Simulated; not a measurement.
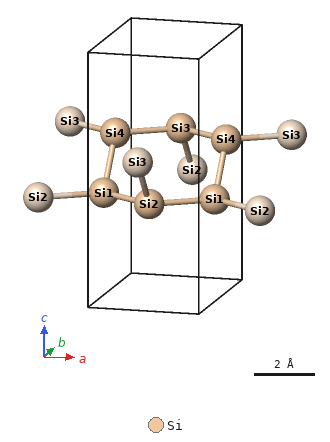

The structure as given in the input (ball-and-stick view of the cell of the calculation, with the vacuum cut short, seen slightly off an axis; neighbours outside the cell are drawn fainter; atoms are numbered from 1 in the order of the input). Near neighbours in the crystal (not all of them lie inside the picture): Si has 3 Si at 2.26 to 2.30 Å.

**Geometry relaxation, with input and output: Si**

System: Si (slab, 4 atoms in the cell).
Method: DFT, PBEsol, all-electron LAPW, scalar-relativistic, no spin polarisation.

It belongs to a series of runs on one base structure; here: atoms relaxed, LAPW. Figures and captions count atoms from 1; the log counts them from 0 in places.

The input
```yaml
crystal:
  lattice:
    - [3.8424174448, 0.0, 0.0]
    - [0.0, 5.4339988627, 0.0]
    - [0.0, 0.0, 17.9212]
  atoms:
    - { symbol: Si, position: [0.0, 0.3670773233, 0.4515308934] }
    - { symbol: Si, position: [0.5, 0.1329226767, 0.4515308934] }
    - { symbol: Si, position: [0.5, 0.8670771925, 0.5484691066] }
    - { symbol: Si, position: [0.0, 0.6329228075, 0.5484691066] }
kpoints:
  mp_grid: { grid: [7, 5, 1] }
scf:
  occupations: { method: fermi_dirac, width: 0.02 }
hamiltonian:
  xc: pbesol
  pseudopotentials: { kind: all_electron, lapw: { basis_error: 0.001 } }
output:
  forces: true
  stress: true
  eigenvalues: true
relax:
  f_tol: 0.01
  max_steps: 12
efield:
  axis: 3
  amplitude: 0
  dipole_correction: true
```

Run as:
```bash
dft run input.yaml --threads 1 --pin off --max-ram 3584MiB --backend cpu --events-out ev --progress --plain --runs-dir out
```

Output
```
The last accepted step is kept in [file] (removed where the run ends without a failure and the disk answers)
LAPW: plane waves up to 8.441 Å⁻¹, error target 1.0e-3 eV per atom; small_component_spin mean_spin; Si in spheres of 1.096 Å, 12 of its electrons in bands, Dirac shells [] (how accurate: hamiltonian.pseudopotentials.lapw.basis_error, Limitations)
Engine: dft, aarch64-unknown-linux-gnu
Pseudopotentials: kind: all_electron
Pseudopotential: Si, LAPW, valence charge 12, lapw/all_electron/scalar/gaussian/Si, Koelling and Harmon's equation, gaussian nucleus
Functional definition: PBEsol
  exchange = pbesol_x
  correlation = pbesol_c
Crystal: 4 atoms, lattice volume = 374.189 Å³
Basis set: ecut = 271.4672042230426 eV, 3753 PW (Γ), exchange–correlation at level 2
Bands: 29, of which v1, the nominal top of the filled ones, is band 24 counted from 1 (23 counted from 0)
Symmetry: 4 space group operations
k-points: 12 of 35
Non-local potential: Si, projectors of the file, none
Initial density: superposition of atomic densities (neutral atoms: chi_scale 0, normalization atom)
Initial wavefunctions: plane waves of lowest kinetic energy (no species holds an atomic orbital)
Functional: x = pbesol(κ = 0.804, μ = 0.12345679012345678), c = pbesol(β = 0.046)
iter 1 solved again at ethr=5.32e-3 eV; its pass at ethr=1.00e-1 eV (dr2=2.55e0 eV) is discarded
SCF iter   1: F=—  HF=-31508.829852 eV  |F-HF|=—  |Δ(HF+E_count)|=         —  Δρ=1.98e-2  dr2=2.69e0  ethr=5.32e-3  p=0.000 e·Å  D=8.91e-14 V/Å  ΔV_dip=-0.00 eV  dr2_dipole=3.27e-12  V_vac-E_F(+/−)=6.17/6.17 eV  ⟨swp⟩=3.3  Hψ=2221  notcnv=0
efield: sawtooth ramp at fractional position 0.9500 (placed from the atoms, in the widest stretch of the axis that holds none; the zero of the levels goes with the place), width 0.1000; the density the first Hamiltonian is built on has a dipole p = -0.000 e·Å; the dipole correction subtracts the counter field D = -3.39e-14 V/Å, which shifts the + side's vacuum level by +0.00 eV against the − side's; the planar-averaged density in the ramp window peaks in size at 5.6e-7 e/Å³
preconditioner: auto → LDOS  [metal: Δε(μ)=0.013 eV  Ē_g=7.509 eV  σ=0.020 eV  W_gap=0.15  n_scr=38 (ndim 8)  ℏωp=7.7 eV  f_vac=0.677  D(μ)=5.72/eV (n_scr^D=24)  β→1.0]
iter 2 solved again at ethr=3.28e-4 eV; its pass at ethr=5.32e-3 eV (dr2=1.58e-1 eV) is discarded
SCF iter   2: F=—  HF=-31507.942425 eV  |F-HF|=—  |Δ(HF+E_count)|=   8.87e-1  Δρ=7.63e-3  dr2=1.57e-1  ethr=3.28e-4  p=-0.000 e·Å  D=-2.97e-7 V/Å  ΔV_dip=0.00 eV  dr2_dipole=9.88e-12  V_vac-E_F(+/−)=5.25/5.25 eV  ⟨swp⟩=2.4  Hψ=1898  notcnv=0
SCF iter   3: F=—  HF=-31508.015319 eV  |F-HF|=—  |Δ(HF+E_count)|=         —  Δρ=1.69e-3  dr2=4.48e-2  ethr=3.27e-4  p=0.000 e·Å  D=1.02e-9 V/Å  ΔV_dip=-0.00 eV  dr2_dipole=2.46e-13  V_vac-E_F(+/−)=4.97/4.97 eV  ⟨swp⟩=3.1  Hψ=1079  notcnv=0
the basis was enlarged: its passes take 354.1 KiB over the memory plan, 1 of 1 planned eigensolver slots
SCF iter   4: F=—  HF=-31508.010126 eV  |F-HF|=—  |Δ(HF+E_count)|=   5.19e-3  Δρ=7.85e-4  dr2=6.13e-3  ethr=9.33e-5  p=0.000 e·Å  D=5.78e-9 V/Å  ΔV_dip=-0.00 eV  dr2_dipole=5.18e-13  V_vac-E_F(+/−)=4.75/4.75 eV  ⟨swp⟩=3.5  Hψ=1124  notcnv=0
SCF iter   5: F=—  HF=-31508.009497 eV  |F-HF|=—  |Δ(HF+E_count)|=   6.29e-4  Δρ=1.78e-4  dr2=3.77e-4  ethr=1.28e-5  p=-0.000 e·Å  D=-3.48e-9 V/Å  ΔV_dip=0.00 eV  dr2_dipole=9.41e-16  V_vac-E_F(+/−)=4.62/4.62 eV  ⟨swp⟩=3.2  Hψ=1075  notcnv=0
SCF iter   6: F=—  HF=-31508.009547 eV  |F-HF|=—  |Δ(HF+E_count)|=   5.02e-5  Δρ=3.63e-5  dr2=1.07e-5  ethr=7.85e-7  p=0.000 e·Å  D=1.42e-8 V/Å  ΔV_dip=-0.00 eV  dr2_dipole=2.93e-14  V_vac-E_F(+/−)=4.58/4.58 eV  ⟨swp⟩=3.0  Hψ=1031  notcnv=0
SCF iter   7: F=-31508.009552 eV  HF=-31508.009551 eV  |F-HF|=8.31e-7  |Δ(HF+E_count)|=   3.70e-6  Δρ=8.10e-6  dr2=4.99e-7  ethr=2.22e-8  p=0.000 e·Å  D=3.90e-8 V/Å  ΔV_dip=-0.00 eV  dr2_dipole=4.19e-15  V_vac-E_F(+/−)=4.58/4.58 eV  ⟨swp⟩=3.3  Hψ=1004  notcnv=0
the search or the solves at the SCF's close seem to have found levels that the self-consistency loop had missed (the run counts 1). By its estimate they hold under 1e-12 electrons; where the run keeps them, the occupations were computed again with them
SCF 1 converged in 7 iterations: F = -31508.009552 eV  dr2 = 4.99e-7
relax step   1: F+E_penalty+E_count = -31508.00955174 eV  Δ(F+E_penalty+E_count) = +0.000e0 eV  max|allowed force component| = 4.505e-4 eV/Å  Δτ_max = 0.0000 Å  (7 SCF iters, dr2 threshold 2.50e-6 eV, accepted)
Initial density: handed on by an earlier stage of this run
Initial wavefunctions: those handed on with the density
iter 1 solved again at ethr=1.04e-9 eV; its pass at ethr=1.00e-1 eV (dr2=4.98e-7 eV) is discarded
SCF iter   1: F=—  HF=-31508.009551 eV  |F-HF|=—  |Δ(HF+E_count)|=         —  Δρ=8.00e-6  dr2=4.99e-7  ethr=1.04e-9  p=0.000 e·Å  D=3.90e-8 V/Å  ΔV_dip=-0.00 eV  dr2_dipole=4.86e-15  V_vac-E_F(+/−)=4.58/4.58 eV  ⟨swp⟩=2.1  Hψ=1323  notcnv=0
efield: sawtooth ramp at fractional position 0.9500 (handed on by an earlier solve), width 0.1000; the density the first Hamiltonian is built on has a dipole p = 0.000 e·Å; the dipole correction subtracts the counter field D = 3.90e-8 V/Å, which shifts the + side's vacuum level by -0.00 eV against the − side's; the planar-averaged density in the ramp window peaks in size at 8.9e-8 e/Å³
preconditioner: auto → LDOS  [insulator: Δε(μ)=0.109 eV  Ē_g=7.175 eV  σ=0.020 eV  W_gap=0.51  n_scr=38 (ndim 8)  ℏωp=7.7 eV  f_vac=0.693  D(μ)=3.11/eV (n_scr^D=12)  ε∞_Penn≈2.1  β→1.0]
SCF iter   2: F=-31508.009552 eV  HF=-31508.009552 eV  |F-HF|=9.35e-8  |Δ(HF+E_count)|=   8.68e-7  Δρ=3.18e-6  dr2=8.98e-8  ethr=1.04e-9  p=0.000 e·Å  D=4.89e-8 V/Å  ΔV_dip=-0.00 eV  dr2_dipole=3.93e-16  V_vac-E_F(+/−)=4.58/4.58 eV  ⟨swp⟩=3.0  Hψ=979  notcnv=0
SCF 2 converged in 2 iterations: F = -31508.009552 eV  dr2 = 8.98e-8
relax step   2: F+E_penalty+E_count = -31508.00955187 eV  Δ(F+E_penalty+E_count) = -1.325e-7 eV  max|allowed force component| = 5.908e-4 eV/Å  Δτ_max = 0.0000 Å  (2 SCF iters, accepted)
SCF converged after 2 iterations
Free energy (F): -31508.009552 eV
Harris-Foulkes:  -31508.009552 eV  (|F-HF|=9.35e-8)
Internal energy: -31508.005901 eV  (E = F + TS)
E sigma→0 (E₀):  -31508.007727 eV
Entropy (-TS):   -0.003651 eV (-0.913 meV/atom)
Fermi energy:    -2.032553 eV
Dipole field:    D = 0.000000 V/Å  (p = 0.000000 e·Å, saw-weighted, corrected)
Work function:   Φ+ = 4.5769 eV   Φ− = 4.5769 eV
Levels:          The Fermi level and band energies are counted from a zero that moves with the ramp; work functions are not
--- Per-component energies (eV) ---
  E_band       = -3392.521574
  E_kinetic    = 31591.651633
  E_xc         = -2208.240341
  E_efield     = 0.000000  (sawtooth field / dipole correction)
  E_electrostatic = -60891.417193  (all electrons and nuclei)
  E_smearing   = -0.003651  (= −TS)
  E_closure    = 0.000000  (closes the sum)
  E_atoms      = -31488.843489  (free atoms, spherical and without spin; not in F)
  Σ components = -31508.009552   (vs F -31508.009552, Δ=0.00e0)
  Basis errors (estimates in eV, not in F): energy 5.0e-4 per atom: plane waves 4.6e-4 (2.9e-4 summed), levels above the bands 2.6e-85, relativity 1.0e-8, radial functions 3.4e-5, core shells 2.7e-11; eigenvalues (radial functions only) 2.6e-7; not estimated: angular momenta, meshes, grids; target (lapw.basis_error) 1.0e-3; muffin-tin radii Si 1.096 Å
--- Forces (eV/Å), atoms counted from 1 ---
  atom   1  Si     0.00000000    -0.00037953     0.00059076
  atom   2  Si     0.00000000     0.00037953     0.00059076
  atom   3  Si     0.00000000    -0.00036889    -0.00059078
  atom   4  Si     0.00000000     0.00036889    -0.00059078
  max |Σ_I F_I| component: 3.76e-8 eV/Å
--- Stress (GPa, compression-positive) ---
        0.466759       0.000000       0.000000
        0.000000       0.382755       0.000000
        0.000000       0.000000       0.000475
  P = ⅓ Tr σ = 0.2833 GPa (2.833 kbar)
--- Band table (eV; the first three rows and the last of 12) ---
  k-point 0: bands = ["-135.5063", "-135.5029", "-135.5011", "-135.4976", "-91.8271", "-91.8244", "-91.8232", "-91.8197", "-91.7781", "-91.7692", "-91.7637", "-91.7616", "-91.7585", "-91.7504", "-91.7377", "-91.7356", "-12.9971", "-10.4907", "-8.3882", "-4.8259", "-4.3900", "-4.3255", "-3.1415", "-2.6916", "-0.9275", "-0.6960", "0.7140", "0.8893", "1.5883"]
  k-point 1: bands = ["-135.5061", "-135.5036", "-135.5004", "-135.4978", "-91.8270", "-91.8250", "-91.8226", "-91.8200", "-91.7775", "-91.7706", "-91.7635", "-91.7618", "-91.7573", "-91.7509", "-91.7374", "-91.7358", "-12.8453", "-10.9353", "-7.9858", "-5.3634", "-4.2050", "-3.9869", "-2.9012", "-2.7826", "-0.9635", "-0.5831", "0.0239", "0.7054", "1.9648"]
  k-point 2: bands = ["-135.5055", "-135.5046", "-135.4993", "-135.4984", "-91.8265", "-91.8259", "-91.8215", "-91.8206", "-91.7758", "-91.7732", "-91.7630", "-91.7624", "-91.7548", "-91.7525", "-91.7369", "-91.7363", "-12.4031", "-11.7202", "-7.2121", "-6.3070", "-3.8642", "-3.3763", "-2.9712", "-2.1564", "-1.6875", "-1.2162", "0.1302", "0.6076", "2.5344"]
  k-point 11: bands = ["-135.5040", "-135.5036", "-135.5003", "-135.5000", "-91.8255", "-91.8252", "-91.8224", "-91.8221", "-91.7768", "-91.7764", "-91.7612", "-91.7611", "-91.7476", "-91.7460", "-91.7431", "-91.7420", "-10.9479", "-10.5364", "-8.8025", "-8.3528", "-4.9452", "-4.5162", "-3.5895", "-3.2502", "-0.7740", "-0.7563", "1.5294", "1.6816", "2.3932"]
--- Relaxed structure (2 steps of the walk, 2 accepted, 0 SCFs on fresh bases) ---
  F+E_penalty+E_count = -31508.00955187 eV   max|allowed force component| = 5.908e-4 eV/Å
  atoms:
    - { symbol: Si, position: [0.0, 0.3670773233, 0.4515308934] }
    - { symbol: Si, position: [0.5, 0.1329226767, 0.4515308934] }
    - { symbol: Si, position: [0.5, 0.8670771925000001, 0.5484691066] }
    - { symbol: Si, position: [0.0, 0.6329228075, 0.5484691066] }
```

Trajectory as extended XYZ (Å, eV, eV/Å), 2 frames, from step=1 to step=2
```
4
Lattice="3.8424 0.0000 0.0000 0.0000 5.4340 0.0000 0.0000 0.0000 17.9212" Properties=species:S:1:pos:R:3:forces:R:3 step=1 energy=-31508.00955
Si    0.0000    1.9947    8.0920    0.0000  -0.0003   0.0005
Si    1.9212    0.7223    8.0920    0.0000   0.0003   0.0005
Si    1.9212    4.7117    9.8292    0.0000  -0.0003  -0.0004
Si    0.0000    3.4393    9.8292    0.0000   0.0003  -0.0004
4
Lattice="3.8424 0.0000 0.0000 0.0000 5.4340 0.0000 0.0000 0.0000 17.9212" Properties=species:S:1:pos:R:3:forces:R:3 step=2 energy=-31508.00955
Si    0.0000    1.9947    8.0920    0.0000  -0.0004   0.0006
Si    1.9212    0.7223    8.0920    0.0000   0.0004   0.0006
Si    1.9212    4.7117    9.8292    0.0000  -0.0004  -0.0006
Si    0.0000    3.4393    9.8292    0.0000   0.0004  -0.0006
```

Results in brief

| quantity | value |
| --- | --- |
| outcome | converged |
| electrons in bands | 48 |
| free energy | −31508.0096 eV |
| Fermi energy | −2.033 eV |
| final volume | 374.19 Å³ |
| largest force (length of the vector) at the end | 0.001 eV/Å |
| hardware | 1 thread of Arm Neoverse V1, 24 GiB of memory available, shared host |
| wall time | 68 s |
| peak memory | 0.88 GiB |
